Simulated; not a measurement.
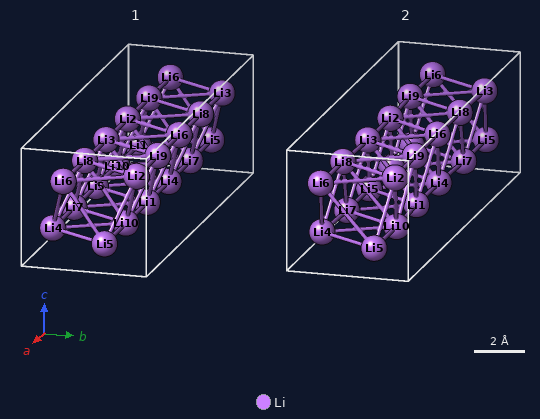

Two geometries of a crystal of Li (a generated structure, set up in Cmcm), drawn at one scale. One is the start of a relaxation, the other its converged end. A ball-and-stick model of the conventional cell (2 times the calculation's cell), seen from a free direction. Lengths and directions refer to the drawn axes.

Theory: DFT PBE, scalar-relativistic, plane waves, PAW. Settings: plane-wave cutoff 420 eV; k-point mesh 8 × 8 × 8; occupations gaussian; smearing width 0.1 eV; no spin polarisation; cell and atoms relaxed; force threshold 0.01 eV/Å; at most 80 steps.

### Which one is relaxed?

Structure 1 is the relaxed one. The largest moves relative to the cell, 0.29 Å, are those of Li5, Li6, Li7, Li8, Li9 and Li10. Li7 goes along −b. The volume changes by −3.9 %, with a 15.930 → 15.239 Å (−4.3 %), b 5.158 → 5.300 Å (+2.7 %), c 5.125 → 5.009 Å (−2.3 %). Among the contacts that change: Li5–Li6 3.423 → 3.056 Å, Li1–Li3 3.290 → 3.056 Å, Li1–Li10 3.188 → 3.048 Å, Li1–Li5 2.944 → 3.057 Å. The space group, which depends on the tolerance, stays Cmcm (No. 63). The energy falls by 67.2 meV per cell of the calculation in 8 accepted moves (11 points after the start). The largest force component goes from 0.13 to 0.00077 eV/Å. Pressure: −0.48 GPa at the start and 0.00 GPa at the end. The line search rejected the trial steps at points 3, 9 of the run, counted from 0. At 1 point the geometry stayed and the basis and grid were re-selected for the new cell (energy shift of 0.1 meV per cell of the calculation at most each time). The run took 5.6 min on 1 thread of Arm Neoverse V2, on a shared host, peak memory 0.71 GiB.
